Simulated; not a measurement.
Input of the run:

```
crystal:
  lattice:
    - [0.0, 2.7940423507, 2.6845499945]
    - [2.7940423507, 0.0, 2.6845499945]
    - [2.7940423507, 2.7940423507, 0.0]
  atoms:
    - { symbol: Al, position: [0.0, 0.0, 0.0] }
    - { symbol: P, position: [0.25, 0.25, 0.25] }
kpoints:
  mp_grid: { grid: [8, 8, 8] }
  band_path:
    path:
      - [0.0, 0.0, 0.0]
      - [-0.5, -0.5, 0.0]
      - [-0.375, -0.375, 0.25]
      - [-0.375, 0.0, 0.375]
      - [0.0, 0.0, 0.5]
      - [-0.5, -0.25, 0.25]
    npoints: 1
hamiltonian:
  xc: r2scan
scf:
  occupations: { method: fixed }
  n_extra_bands: 4
output:
  forces: true
  stress: true
  eigenvalues: true
```

Run as:
```bash
dft run input.yaml --threads 2 --pin off --max-ram 20275MiB --backend cpu --events-out ev --progress --plain --runs-dir out
```

What does the calculation give for the electronic structure?

There is a gap; over the k points computed it is 1.70 eV (indirect; the smallest direct gap is 3.59 eV). The upper group of valence states starts about 5.7 eV under the valence-band top, with a gap beneath it; it holds about 6 electrons a cell.

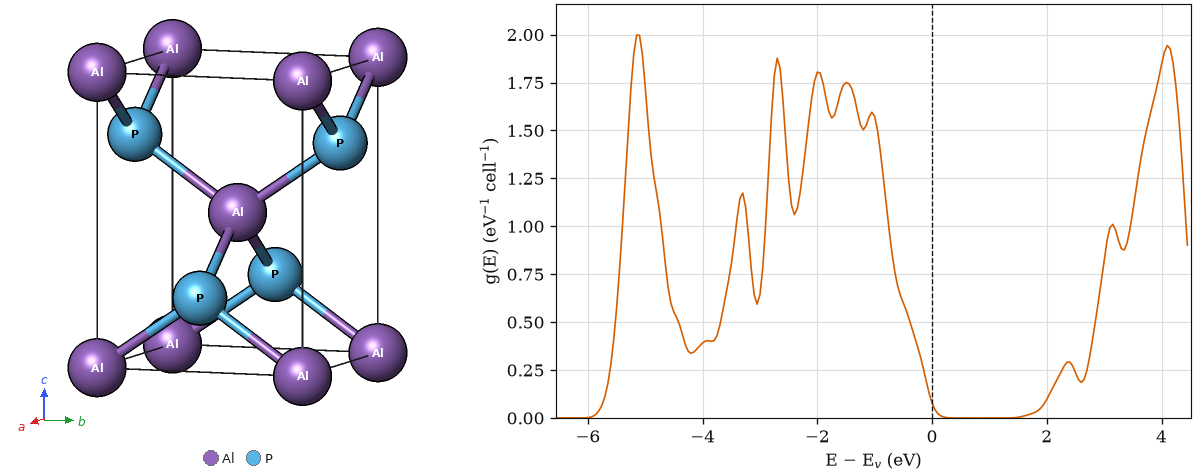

Density of states, beside the structure. Energies are counted from the top of the valence band. The curve is built from the levels of the k mesh with Gaussians 0.3 eV wide, which also blur the band edges.

Time and hardware: the r2SCAN single point behind this (2 atoms in its input) took 2.4 s of wall time on 2 threads of AMD EPYC 7R13 (Zen 3), with a peak memory of 0.63 GiB. The host was shared, so the time is rough. The program was a development build.
